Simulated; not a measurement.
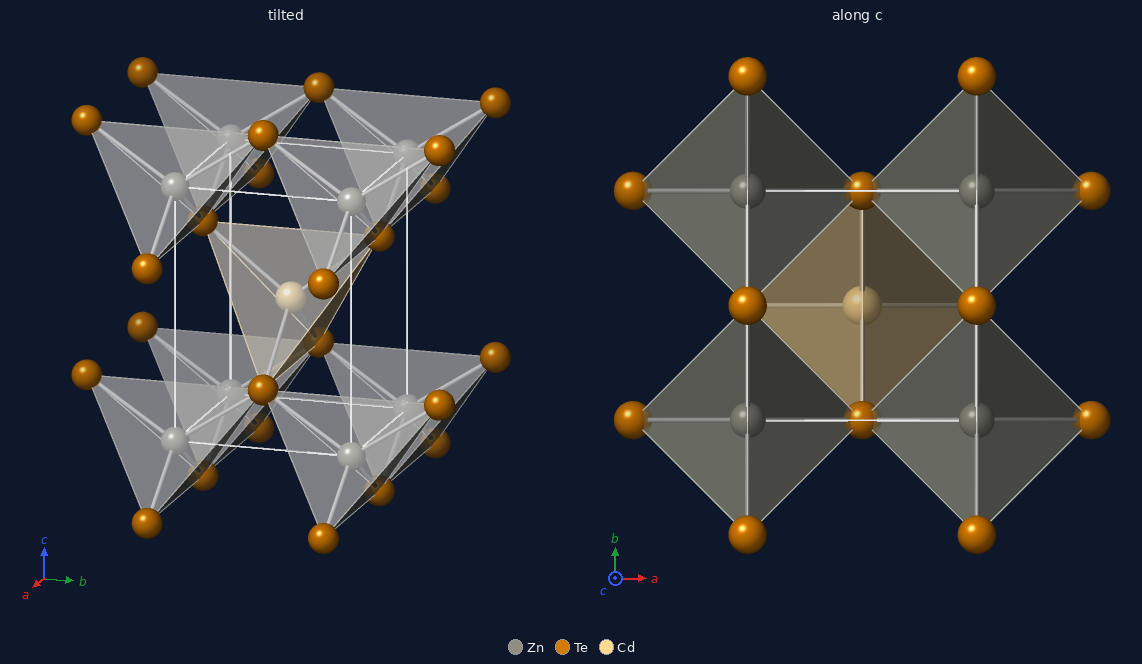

Polyhedral drawing of the structure, looking slightly off an axis and along the c axis. Atoms at the boundary of the conventional unit cell (the box) are drawn once for each face, edge or corner they touch. Some neighbours outside the box are added.

ZnCdTe2, space group P-4m2 (No. 115), a = 4.464 Å, b = 4.464 Å, c = 6.382 Å, α = 90.00°, β = 90.00°, γ = 90.00°. The starting point was a structure type filled with these elements by a generator (whether the compound takes this form wasn't checked). Earlier steps of the study may have refined or changed the cell and positions. The program was used for an electronic-structure calculation on it.

This one geometry was computed with an electronic-structure code (DFT, plane waves, PAW) at five levels of theory: PBE, PBE with spin-orbit coupling, PBE0, r2SCAN and HSE06. It was relaxed beforehand with r2SCAN.

Question: How does the band gap change with the level of theory?

Answer: PBE with spin-orbit coupling: a gap of 0.56 eV, direct; PBE: a gap of 0.83 eV, direct; r2SCAN: a gap of 1.35 eV, direct; HSE06: a gap of 1.76 eV, direct; PBE0: a gap of 2.37 eV, direct.

Question: Collect the results in a table.

Answer:
| level | cutoff (eV) | k-mesh of the run's cell | gap (eV) | pressure (GPa) |
| --- | --- | --- | --- | --- |
| PBE | 420 | 6×6×4 | 0.83 | 1.2 |
| PBE with spin-orbit coupling | 420 | 6×6×4 | 0.56 | 1.3 |
| PBE0 | 420 | 4×4×4 | 2.37 | 0.3 |
| r2SCAN | 500 | 6×6×4 | 1.35 | 0.0 |
| HSE06 | 420 | 4×4×4 | 1.76 | 0.4 |

Gaps are taken on the k-mesh or band path of each run.

Run times: 5 timed runs behind this (inputs of 4 atoms) took 17 s to 2.5 min of wall time each (median 47 s), on 2 threads of Arm Neoverse V2. Of these: PBE band structure, 17 s; r2SCAN single point, 20 s; HSE06 single point, 2.5 min; PBE0 single point, 2.5 min. Launch command: `dft run input.yaml --threads 2 --pin off --max-ram 2211MiB --backend cpu --events-out ev --progress --plain --runs-dir out`. Each time covers all that its run computed. The hosts were shared with other jobs. The program was a development build.
